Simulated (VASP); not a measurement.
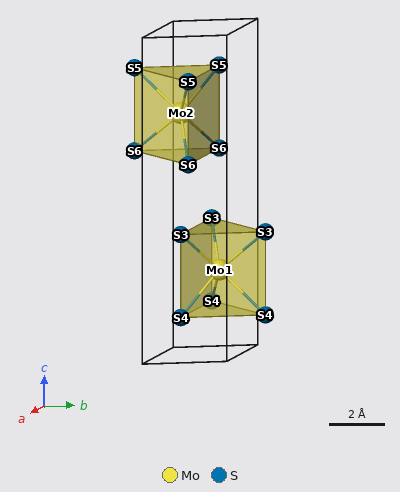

Figure 1. The structure (polyhedral view of the cell of the calculation, seen slightly off an axis; polyhedra are completed across the faces of the cell; atoms are numbered from 1 in the order of the input).

# MoS$_{2}$: a changed input and its effect

System: MoS$_{2}$ (P6₃/mmc, 6 atoms in the cell).
Method of run 1: Kohn-Sham DFT of a periodic cell, LDA, VASP PAW LDA potentials, recommended, no spin polarisation (VASP 6.6.1).

The structure was built on a prototype by a generator; it need not be a known phase. 

**INCAR, run 1**
```
SYSTEM = MoS2
PREC = Accurate
ENCUT = 520
EDIFF = 1E-6
ISMEAR = -1
SIGMA = 0.05
LREAL = .FALSE.
LASPH = .TRUE.
NELM = 80
ALGO = Fast
ISIF = 2
LWAVE = .FALSE.
LCHARG = .TRUE.
GGA = CA
LELF = .TRUE.
LVHAR = .TRUE.
```

**KPOINTS, run 1**
```
regular mesh
0
G
  8 8 2
  0 0 0
```

**POSCAR, run 1**
```
MoS2
1.0
    3.1610000000      0.0000000000      0.0000000000
   -1.5805000000      2.7375063014      0.0000000000
    0.0000000000      0.0000000000     12.2950000000
Mo S
2 4
Direct
    0.3333333333      0.6666666667      0.2500000000
    0.6666666667      0.3333333333      0.7500000000
    0.6666666667      0.3333333333      0.3772875153
    0.6666666667      0.3333333333      0.1227124847
    0.3333333333      0.6666666667      0.8772875153
    0.3333333333      0.6666666667      0.6227124847
```

Command:
```bash
cat potpaw_LDA.64/Mo_sv/POTCAR potpaw_LDA.64/S/POTCAR > POTCAR
mpirun -np 1 vasp_std > vasp.out
```

Hardware: 1 thread of Intel Xeon @ 2.90GHz (Ice Lake), 128 GiB of memory available, shared host.

**OSZICAR and lines of OUTCAR (run 1)**
```
N       E                     dE             d eps       ncg     rms          rms(c)
DAV:   1     0.480862461106E+03    0.48086E+03   -0.29294E+04  1360   0.159E+03
DAV:   2    -0.215142458909E+02   -0.50238E+03   -0.49183E+03  1497   0.419E+02
DAV:   3    -0.511865985895E+02   -0.29672E+02   -0.29470E+02  1577   0.878E+01
DAV:   4    -0.518796903995E+02   -0.69309E+00   -0.69115E+00  1509   0.130E+01
DAV:   5    -0.518955003147E+02   -0.15810E-01   -0.15804E-01  1548   0.196E+00    0.349E+01
RMM:   6    -0.494510576879E+02    0.24444E+01   -0.19701E+01  1336   0.208E+01    0.105E+01
RMM:   7    -0.489213747450E+02    0.52968E+00   -0.26613E+00  1240   0.840E+00    0.793E+00
RMM:   8    -0.489150667252E+02    0.63080E-02   -0.12285E+00  1375   0.503E+00    0.169E+00
RMM:   9    -0.489085604423E+02    0.65063E-02   -0.27514E-01  1443   0.228E+00    0.104E+00
RMM:  10    -0.489057033566E+02    0.28571E-02   -0.57516E-02  1520   0.933E-01    0.288E-01
RMM:  11    -0.489059726591E+02   -0.26930E-03   -0.12312E-02  1557   0.427E-01    0.172E-01
RMM:  12    -0.489060701696E+02   -0.97511E-04   -0.20775E-03  1605   0.194E-01    0.580E-02
RMM:  13    -0.489060815196E+02   -0.11350E-04   -0.45501E-04  1504   0.101E-01    0.412E-02
RMM:  14    -0.489060912271E+02   -0.97075E-05   -0.15073E-04  1647   0.472E-02    0.163E-02
RMM:  15    -0.489060917298E+02   -0.50271E-06   -0.29401E-05  1408   0.207E-02    0.852E-03
RMM:  16    -0.489060922969E+02   -0.56711E-06   -0.10406E-05  1272   0.130E-02    0.358E-03
RMM:  17    -0.489060924039E+02   -0.10699E-06   -0.28660E-06   969   0.550E-03
   1 F= -.48906092E+02 E0= -.48906089E+02  d E =-.621849E-05
[... from OUTCAR:]
  free energy    TOTEN  =       -48.90609240 eV
  energy without entropy =      -48.90608619  energy(sigma->0) =      -48.90608929
 E-fermi :   7.8419     XC(G=0): -11.1568     alpha+bet :-13.6174
  free  energy   TOTEN  =       -48.9060924039 eV
  energy  without entropy=      -48.9060861854  energy(sigma->0) =      -48.90608929
```

For run 2 the input was changed thus:
```diff
-GGA = CA
+GGA = ML
+LUSE_VDW = .TRUE.
+AGGAC = 0.0
+ZAB_VDW = -1.8867
```

Predict how the results change.

The total energies belong to different methods, so their difference says nothing on which is more stable or more accurate. The gap on the mesh goes from 0.91 to 0.97 eV. The pressure goes from −4.84 to 13.42 GPa. The largest force goes from 0.416 to 0.885 eV/Å. The SCF takes 18 iterations against 17. On the same kind of shared host run 2 took about 2.1 times as long.

**OSZICAR and lines of OUTCAR (run 2)**
```
N       E                     dE             d eps       ncg     rms          rms(c)
DAV:   1     0.480927560399E+03    0.48093E+03   -0.29887E+04  1368   0.159E+03
DAV:   2    -0.485600720031E+01   -0.48578E+03   -0.47585E+03  1565   0.405E+02
DAV:   3    -0.301537510253E+02   -0.25298E+02   -0.25129E+02  1599   0.816E+01
DAV:   4    -0.307466883374E+02   -0.59294E+00   -0.59155E+00  1509   0.121E+01
DAV:   5    -0.307647434996E+02   -0.18055E-01   -0.18048E-01  1608   0.198E+00    0.311E+01
RMM:   6    -0.280121127928E+02    0.27526E+01   -0.26870E+01  1377   0.217E+01    0.105E+01
RMM:   7    -0.273717766953E+02    0.64034E+00   -0.33054E+00  1251   0.946E+00    0.791E+00
RMM:   8    -0.274228024110E+02   -0.51026E-01   -0.14015E+00  1402   0.482E+00    0.120E+00
RMM:   9    -0.274136014781E+02    0.92009E-02   -0.33848E-01  1480   0.231E+00    0.126E+00
RMM:  10    -0.274052648379E+02    0.83366E-02   -0.68867E-02  1426   0.141E+00    0.260E-01
RMM:  11    -0.274063053785E+02   -0.10405E-02   -0.18695E-02  1621   0.545E-01    0.193E-01
RMM:  12    -0.274065884406E+02   -0.28306E-03   -0.43609E-03  1697   0.224E-01    0.705E-02
RMM:  13    -0.274066685294E+02   -0.80089E-04   -0.82918E-04  1668   0.958E-02    0.242E-02
RMM:  14    -0.274066829544E+02   -0.14425E-04   -0.22911E-04  1576   0.574E-02    0.152E-02
RMM:  15    -0.274066889913E+02   -0.60369E-05   -0.81003E-05  1501   0.255E-02    0.464E-03
RMM:  16    -0.274066900466E+02   -0.10553E-05   -0.18767E-05  1264   0.128E-02    0.951E-04
RMM:  17    -0.274066911109E+02   -0.10642E-05   -0.95176E-06  1000   0.596E-03    0.166E-03
RMM:  18    -0.274066910616E+02    0.49298E-07   -0.19352E-06   955   0.401E-03
   1 F= -.27406691E+02 E0= -.27406689E+02  d E =-.369140E-05
[... from OUTCAR:]
  free energy    TOTEN  =       -27.40669106 eV
  energy without entropy =      -27.40668737  energy(sigma->0) =      -27.40668922
 E-fermi :   8.0066     XC(G=0): -10.6521     alpha+bet :-13.5684
  free  energy   TOTEN  =       -27.4066910616 eV
  energy  without entropy=      -27.4066873702  energy(sigma->0) =      -27.40668922
```

**The two runs side by side**

```tsv
quantity	run 1	run 2
outcome	converged	converged
free energy per atom (eV)	−8.1510	−4.5678
gap on the mesh (eV)	0.91	0.97
pressure (GPa)	−4.84	13.42
largest force (eV/Å)	0.416	0.885
SCF iterations	17	18
irreducible k-points	20	20
plane waves at Γ	2886	2886
```

For run 2: The cell is under a pressure of 13.4 GPa at this level, so it is not at its volume of zero pressure.

Of two timed runs behind this (inputs of 6 atoms), the shorter took 84 s of wall time and the longer 3 min, on one MPI rank of Intel Xeon Platinum 8375C (Ice Lake). For example: LDA single point, 84 s. The machines were shared, so the times are rough.
